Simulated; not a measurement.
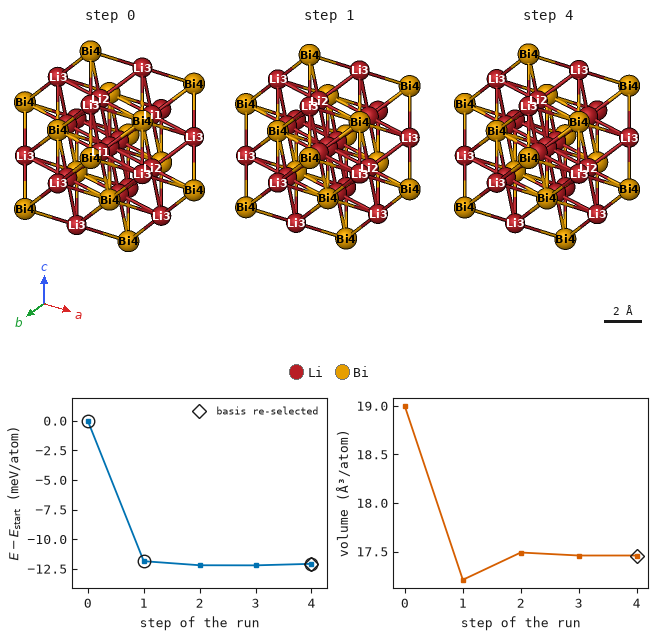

Frames of a relaxation of a crystal of Li3Bi (a generated structure, set up in Fm-3m), marked on the history of the run. A ball-and-stick model of the conventional cell (4 times the calculation's cell), seen from a free direction. Lengths and directions refer to the drawn axes.

Level of theory: DFT, LDA, plane waves, PAW. Settings: plane-wave cutoff 420 eV; k-point mesh 6 × 6 × 6; occupations fermi dirac; smearing width 0.02 eV; no spin polarisation; cell and atoms relaxed; force threshold 0.005 eV/Å.

What happens along the run?

Answer. The energy falls by 12.1 meV per atom in 3 accepted moves (4 points after the start). All forces vanish by symmetry, so only the cell relaxes. The pressure goes from −2.35 to 0.00 GPa. At 1 point the geometry stayed and the basis and grid were re-selected for the new cell (energy shift of 0.1 meV per atom at most each time). No atom moves by more than 0.005 Å relative to the cell. Cell: a = b = c 6.723 → 6.537 Å (−2.8 %). Volume −8.1 %. Among the contacts that change: Li3–Bi4 3.362 → 3.269 Å, Li1–Li3 2.911 → 2.831 Å, Li1–Bi4 2.911 → 2.831 Å. The space group stays Fm-3m (No. 225). Energy changes below include the shifts from bases selected anew. From step 0 to 1: volume −9.4 %, energy −11.9 meV per atom. From step 1 to 4: volume +1.5 %, energy −0.2 meV per atom.

Timing: the LDA relaxation behind this (4 atoms in its input) took 3.3 s on 2 threads of Arm Neoverse V2, with a peak memory of 0.32 GiB. Command: `dft run input.yaml --threads 2 --pin off --max-ram 2211MiB --backend cpu --events-out ev --progress --plain --runs-dir out`. The host was shared, so the time is rough. The program was a development build.
